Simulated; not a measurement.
# Thickness series of a Cu/BN/Cu junction, part 6 of 7

How fast does the current through Cu/BN/Cu fall with each added layer? Both electrodes are Cu fcc(111); the barrier is BN zinc blende(111) (whole bilayers). In the first transport cell, after relaxation, the nearest pair of electrode and barrier is Cu–N at 1.99 Å, along the normal, at the lower face and Cu–B at 2.50 Å, at a slant, at the upper one. All share a net of side 2.567 Å, which strains the lower electrode by +0.0 % and the barrier by +0.0 %, against typed lattice constants near PBE's. The first steps treat the bulk electrodes alone.

PBE DFT, plane waves, PAW files (the session's first sound run).

So far, transmission at the Fermi level (a spin, zone mean): step 4 (T(E) of the junction) 0.0267; step 6 (conductance, atomic planes in the barrier 6, gap between the electrodes 8.7 Å) 0.0635; step 7 (conductance on a fine mesh, 24 atoms) 0.0255; step 8 (conductance on a fine mesh, atomic planes in the barrier 10, gap between the …) 0.0107; step 9 (conductance, atomic planes in the barrier 12, gap between the electrodes 15.02 Å) 0.00441.

## 11. Conductance on a fine mesh, atomic planes in the barrier 18, gap between the electrodes 21.34 Å

Level of this step: PBE DFT, plane waves, PAW files; ballistic transmission by layer matching between semi-infinite leads.

System of this step: Cu/BN/Cu. The cell holds 34 atoms: 16 Cu, 9 N and 9 B. Its edges and angles: a = 2.567 Å, b = 2.567 Å, c = 64.672 Å, α = 90.0°, β = 90.0°, γ = 120.0°. Regions: left electrode, 8 atoms (8 Cu); barrier, 18 atoms (9 N and 9 B); right electrode, 8 atoms (8 Cu). Vacuum lies along c.

Barrier layers are added or taken out in the middle, and the relaxed faces stay.

input.yaml

```yaml
crystal:
  lattice:
    - [2.567, 0.0, 0.0]
    - [-1.2835, 2.2230872115, 0.0]
    - [0.0, 0.0, 64.6719455515]
  atoms:
    - { symbol: Cu, position: [0.66666667, 0.33333333, 0.1082385869] }
    - { symbol: Cu, position: [0.0, 0.0, 0.1406270935] }
    - { symbol: Cu, position: [0.33333333, 0.66666667, 0.1730156002] }
    - { symbol: Cu, position: [0.66666667, 0.33333333, 0.2054041068] }
    - { symbol: Cu, position: [0.0, 0.0, 0.2377926134] }
    - { symbol: Cu, position: [0.33333333, 0.66666667, 0.27018112] }
    - { symbol: Cu, position: [0.66666667, 0.33333333, 0.3025696266] }
    - { symbol: Cu, position: [0.0, 0.0, 0.3345311649] }
    - { symbol: "N", position: [0.0, 0.0, 0.3653432242] }
    - { symbol: B, position: [0.33333333, 0.66666667, 0.372145591] }
    - { symbol: "N", position: [0.33333333, 0.66666667, 0.3976383103] }
    - { symbol: B, position: [0.66666667, 0.33333333, 0.405072555] }
    - { symbol: "N", position: [0.66666667, 0.33333333, 0.4302070597] }
    - { symbol: B, position: [0.0, 0.0, 0.4376700258] }
    - { symbol: "N", position: [0.0, 0.0, 0.4628045304] }
    - { symbol: B, position: [0.33333333, 0.66666667, 0.4702674965] }
    - { symbol: "N", position: [0.33333333, 0.66666667, 0.4954020012] }
    - { symbol: B, position: [0.66666667, 0.33333333, 0.5028649673] }
    - { symbol: "N", position: [0.66666667, 0.33333333, 0.5279994719] }
    - { symbol: B, position: [0.0, 0.0, 0.535462438] }
    - { symbol: "N", position: [0.0, 0.0, 0.5605969426] }
    - { symbol: B, position: [0.33333333, 0.66666667, 0.5680599087] }
    - { symbol: "N", position: [0.33333333, 0.66666667, 0.5931944134] }
    - { symbol: B, position: [0.66666667, 0.33333333, 0.6006573795] }
    - { symbol: "N", position: [0.66666667, 0.33333333, 0.6259032588] }
    - { symbol: B, position: [0.0, 0.0, 0.6334589989] }
    - { symbol: Cu, position: [0.33333333, 0.66666667, 0.6645745331] }
    - { symbol: Cu, position: [0.66666667, 0.33333333, 0.6974303734] }
    - { symbol: Cu, position: [0.0, 0.0, 0.72981888] }
    - { symbol: Cu, position: [0.33333333, 0.66666667, 0.7622073866] }
    - { symbol: Cu, position: [0.66666667, 0.33333333, 0.7945958932] }
    - { symbol: Cu, position: [0.0, 0.0, 0.8269843998] }
    - { symbol: Cu, position: [0.33333333, 0.66666667, 0.8593729065] }
    - { symbol: Cu, position: [0.66666667, 0.33333333, 0.8917614131] }
kpoints:
  mp_grid: { grid: [12, 12, 1] }
scf:
  occupations: { method: fermi_dirac, width: 0.1 }
  max_iter: 150
hamiltonian:
  xc: pbe
output:
  transmission:
    kmesh: [36, 36]
    e_range: [-0.26, 0.27]
    de: 0.0375
    leads: [[3, 4], [30, 31]]
```

On the command line:

```
dft run input.yaml --threads 4 --pin off --max-ram 12288MiB --backend cpu --events-out ev --progress --plain --runs-dir out
```

Numbers of over 12 decimals in the logs are rounded to 6 here.

What it wrote:

```text
[...]
Crystal: 34 atoms, lattice volume = 369.061 Å³
Basis set: ecut = 420 eV, 7399 PW (Γ)
Bands: 226, of which v1, the nominal top of the filled ones, is band 188 counted from 1 (187 counted from 0)
Symmetry: 6 space group operations
[...]
k-points: 19 of 144 (time reversal used)
[...]
channels       : 7.939815e-1 a spin
[...]
slowest decay  : 0.0753 /Å at (0.0833, 0.0000)
[...]
filled         : 55.7 meV under the level at which it is neutral
    channels       : 7.847222e-1 a spin
[...]
slowest decay  : 0.0689 /Å at (0.0833, 0.0000)
  junction   : crystal 0 to crystal 1, 13.63 to 49.64 Å
    transmission   : 2.610524e-4 a spin
[...]
resistance     : 2.7486e0 Ω µm² beyond half of each lead's own
[key lines of the parts left out:]
SCF converged after 18 iterations
Free energy (F): -110879.831665 eV
Fermi energy:    11.156360 eV
```

Wall time 2.2 min (4 threads of Arm Neoverse V2, shared host); peak memory 2.4 GiB.

One spin. The transmission, zone mean by energy, zero at the Fermi level:

```
energy (eV)  transmission, zone mean
     -0.260                  0.00132
     -0.223                  0.00109
     -0.185                   8.8e-4
     -0.147                   6.8e-4
     -0.110                   4.6e-4
     -0.072                   3.9e-4
     -0.035                   3.2e-4
      0.003                   2.6e-4
      0.040                   2.1e-4
      0.077                   1.4e-4
      0.115                   9.3e-5
      0.152                   6.7e-5
      0.190                   5.6e-5
      0.228                   4.6e-5
      0.265                   3.6e-5
```

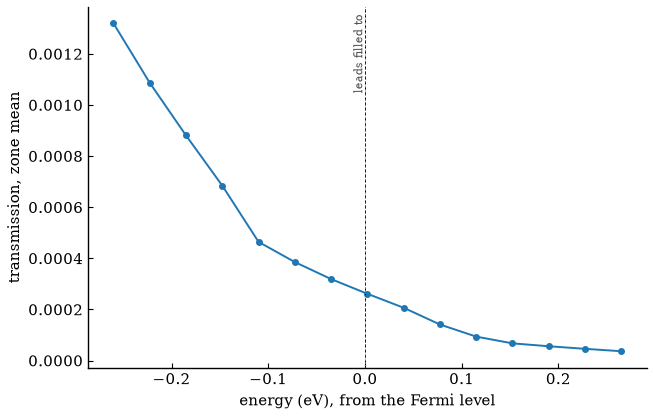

Transmission, zone mean against energy.

G = 3.6e11 S/m² (1/G = 2.75 Ω µm²), 0.15 times the step before of this kind. The largest error estimate is 32 %, from the leads' distance from neutrality. In the worse lead the potential repeats within 25.9 meV, which the program flags as too much for a lead, so G carries that doubt.

## 12. Conductance on a fine mesh, atomic planes in the barrier 20, gap between the electrodes 23.45 Å

System of this step: Cu/BN/Cu. The cell holds 36 atoms: 16 Cu, 10 N and 10 B. Cell: a = 2.567 Å, b = 2.567 Å, c = 66.780 Å, α = 90.0°, β = 90.0°, γ = 120.0°. Regions: left electrode, 8 atoms (8 Cu); barrier, 20 atoms (10 N and 10 B); right electrode, 8 atoms (8 Cu). Vacuum lies along c.

Barrier layers are added or taken out in the middle, and the relaxed faces stay.

input.yaml

```yaml
crystal:
  lattice:
    - [2.567, 0.0, 0.0]
    - [-1.2835, 2.2230872115, 0.0]
    - [0.0, 0.0, 66.7800874043]
  atoms:
    - { symbol: Cu, position: [0.66666667, 0.33333333, 0.1048216657] }
    - { symbol: Cu, position: [0.0, 0.0, 0.1361877184] }
    - { symbol: Cu, position: [0.33333333, 0.66666667, 0.167553771] }
    - { symbol: Cu, position: [0.66666667, 0.33333333, 0.1989198236] }
    - { symbol: Cu, position: [0.0, 0.0, 0.2302858763] }
    - { symbol: Cu, position: [0.33333333, 0.66666667, 0.2616519289] }
    - { symbol: Cu, position: [0.66666667, 0.33333333, 0.2930179815] }
    - { symbol: Cu, position: [0.0, 0.0, 0.3239705446] }
    - { symbol: "N", position: [0.0, 0.0, 0.3538099158] }
    - { symbol: B, position: [0.33333333, 0.66666667, 0.3603975426] }
    - { symbol: "N", position: [0.33333333, 0.66666667, 0.3850854971] }
    - { symbol: B, position: [0.66666667, 0.33333333, 0.3922850545] }
    - { symbol: "N", position: [0.66666667, 0.33333333, 0.4166261025] }
    - { symbol: B, position: [0.0, 0.0, 0.4238534745] }
    - { symbol: "N", position: [0.0, 0.0, 0.4481945226] }
    - { symbol: B, position: [0.33333333, 0.66666667, 0.4554218946] }
    - { symbol: "N", position: [0.33333333, 0.66666667, 0.4797629427] }
    - { symbol: B, position: [0.66666667, 0.33333333, 0.4869903147] }
    - { symbol: "N", position: [0.66666667, 0.33333333, 0.5113313628] }
    - { symbol: B, position: [0.0, 0.0, 0.5185587348] }
    - { symbol: "N", position: [0.0, 0.0, 0.5428997829] }
    - { symbol: B, position: [0.33333333, 0.66666667, 0.5501271549] }
    - { symbol: "N", position: [0.33333333, 0.66666667, 0.5744682029] }
    - { symbol: B, position: [0.66666667, 0.33333333, 0.581695575] }
    - { symbol: "N", position: [0.66666667, 0.33333333, 0.606036623] }
    - { symbol: B, position: [0.0, 0.0, 0.6132639951] }
    - { symbol: "N", position: [0.0, 0.0, 0.6377129019] }
    - { symbol: B, position: [0.33333333, 0.66666667, 0.6450301192] }
    - { symbol: Cu, position: [0.66666667, 0.33333333, 0.6751633851] }
    - { symbol: Cu, position: [0.0, 0.0, 0.7069820185] }
    - { symbol: Cu, position: [0.33333333, 0.66666667, 0.7383480711] }
    - { symbol: Cu, position: [0.66666667, 0.33333333, 0.7697141237] }
    - { symbol: Cu, position: [0.0, 0.0, 0.8010801764] }
    - { symbol: Cu, position: [0.33333333, 0.66666667, 0.832446229] }
    - { symbol: Cu, position: [0.66666667, 0.33333333, 0.8638122816] }
    - { symbol: Cu, position: [0.0, 0.0, 0.8951783343] }
kpoints:
  mp_grid: { grid: [12, 12, 1] }
scf:
  occupations: { method: fermi_dirac, width: 0.1 }
  max_iter: 150
hamiltonian:
  xc: pbe
output:
  transmission:
    kmesh: [36, 36]
    e_range: [-0.26, 0.27]
    de: 0.0375
    leads: [[3, 4], [32, 33]]
```

What it wrote:

```text
[...]
Crystal: 36 atoms, lattice volume = 381.092 Å³
Basis set: ecut = 420 eV, 7621 PW (Γ)
Bands: 231, of which v1, the nominal top of the filled ones, is band 192 counted from 1 (191 counted from 0)
Symmetry: 6 space group operations
[...]
k-points: 19 of 144 (time reversal used)
[...]
channels       : 7.939815e-1 a spin
[...]
slowest decay  : 0.0753 /Å at (0.0833, 0.0000)
[...]
filled         : 55.7 meV under the level at which it is neutral
    channels       : 7.847222e-1 a spin
[...]
slowest decay  : 0.0689 /Å at (0.0833, 0.0000)
  junction   : crystal 0 to crystal 1, 13.63 to 51.75 Å
    transmission   : 9.821951e-5 a spin
[...]
resistance     : 7.2159e0 Ω µm² beyond half of each lead's own
[key lines of the parts left out:]
SCF converged after 19 iterations
Free energy (F): -111422.082155 eV
Fermi energy:    11.186220 eV
```

The job ended after 2.4 min (4 threads; peak memory 2.5 GiB).

One spin. Transmission, zone mean against energy, zero at the Fermi level:

```
energy (eV)  transmission, zone mean
     -0.260                   6.5e-4
     -0.223                   5.2e-4
     -0.185                   4.1e-4
     -0.147                   3.1e-4
     -0.110                   1.9e-4
     -0.072                   1.5e-4
     -0.035                   1.2e-4
      0.003                   9.8e-5
      0.040                   7.5e-5
      0.077                   4.9e-5
      0.115                   3.1e-5
      0.152                   2.1e-5
      0.190                   1.7e-5
      0.228                   1.4e-5
      0.265                   1.1e-5
```

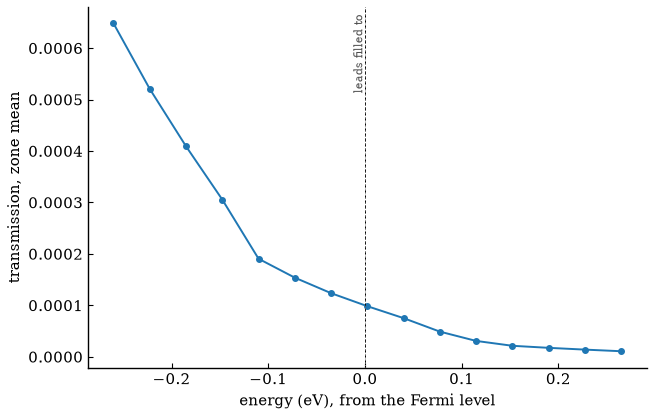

Transmission, zone mean against energy.

G = 1.4e11 S/m² (1/G = 7.22 Ω µm²), 0.38 times the step before of this kind. The largest error estimate is 36 %, from the leads' distance from neutrality. In the worse lead the potential repeats within 25.9 meV, which the program flags as too much for a lead, so G carries that doubt.

## 13. The series together

Times are for 4 threads of Arm Neoverse V2, shared host. The series side by side:

```
no.  gap between the electrodes (Å)  junction conductance (S/m²)  resistance-area product beyond the leads (Ω um²)     time  memory (GiB)
  1                            6.59                      2.34e14                                          0.003333     73 s           1.7
  2                             8.7                      8.65e13                                           0.01063     81 s           1.8
  3                            10.8                      3.46e13                                           0.02797     96 s           1.9
  4                           12.91                      1.45e13                                           0.06797     95 s           2.0
  5                           15.02                      5.99e12                                            0.1659  1.7 min           2.1
  6                           17.13                      2.41e12                                            0.4144    2 min           2.2
  7                           21.34                      3.64e11                                             2.749  2.2 min           2.4
  8                           23.45                      1.39e11                                             7.216  2.4 min           2.5
```

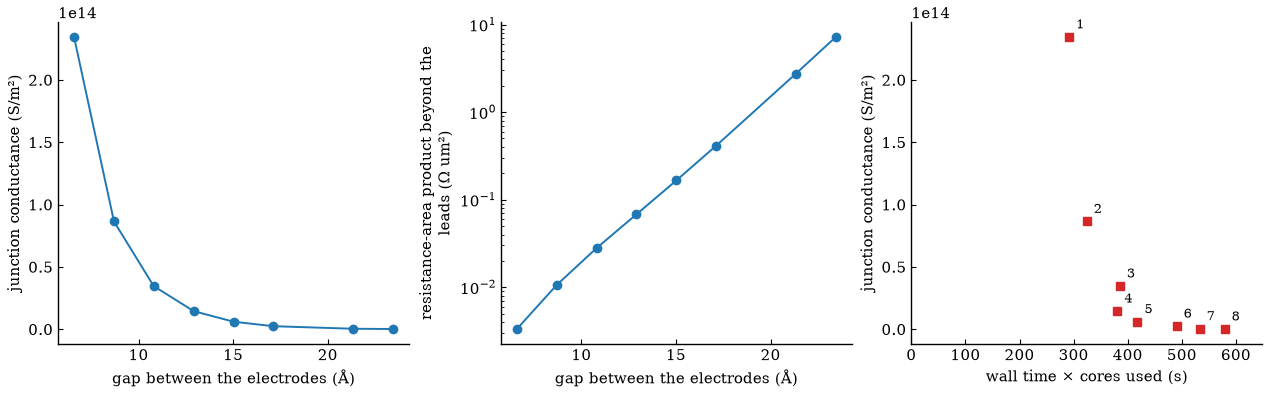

The series as plots; the last panel sets the first result against cost, with the runs numbered as in the table.

The runs together. Table of transmission, zone mean by energy, zero at the Fermi level:

```
energy (eV)   6.59     8.7    12.91    15.02    21.34   23.45
     -0.260  0.222  0.0910   0.0192  0.00986  0.00132  6.5e-4
     -0.223  0.214  0.0859   0.0177  0.00889  0.00109  5.2e-4
     -0.185  0.206  0.0812   0.0163  0.00796   8.8e-4  4.1e-4
     -0.147  0.198  0.0768   0.0149  0.00700   6.8e-4  3.1e-4
     -0.110  0.190  0.0728   0.0134  0.00599   4.6e-4  1.9e-4
     -0.072  0.185  0.0696   0.0125  0.00542   3.9e-4  1.5e-4
     -0.035  0.179  0.0665   0.0116  0.00490   3.2e-4  1.2e-4
      0.003  0.172  0.0635   0.0107  0.00441   2.6e-4  9.8e-5
      0.040  0.166  0.0605  0.00973  0.00389   2.1e-4  7.5e-5
      0.077  0.160  0.0572  0.00842  0.00316   1.4e-4  4.9e-5
      0.115  0.154  0.0537  0.00711  0.00251   9.3e-5  3.1e-5
      0.152  0.150  0.0516  0.00611  0.00202   6.7e-5  2.1e-5
      0.190  0.146  0.0498  0.00564  0.00181   5.6e-5  1.7e-5
      0.228  0.143  0.0481  0.00518  0.00161   4.6e-5  1.4e-5
      0.265  0.139  0.0461  0.00467  0.00140   3.6e-5  1.1e-5
```

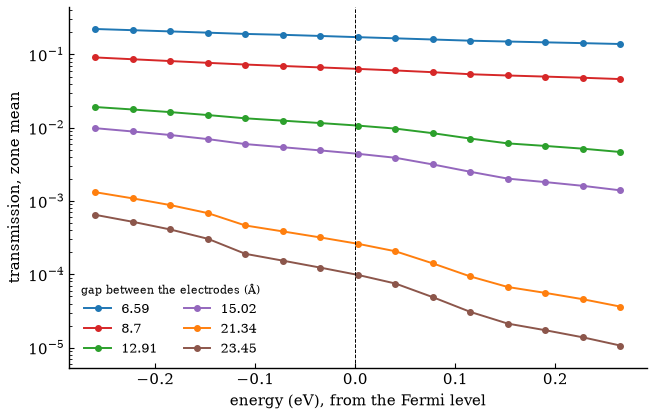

Transmission, zone mean, plotted against energy.

## 14. Decay with thickness

This step: Fit of the logarithm of the conductance against the barrier's thickness, from PBE DFT, plane waves, PAW files.

No new run: the logarithm is fitted against the thickness.

This step gave:

```yaml
decay_constant_of_the_conductance: 0.44 Å⁻¹
r_m_s_misfit_of_ln_g: 0.04
```

From the end points alone, β = ln(2.34e+14 / 1.39e+11) / 16.86 Å = 7.43 / 16.86 Å = 0.44 Å⁻¹.

(Part 6 of 7 ends here.)

[Logs are printed without paths, hosts, clocks, repeated set-up lines and the standing remarks that a program may print on its own settings, such as how far it seeks lower states.]

[Hosts, paths, dates, database ids (printed as entryN), source tags and the programs' standing remarks are cut or masked in the printed files.]
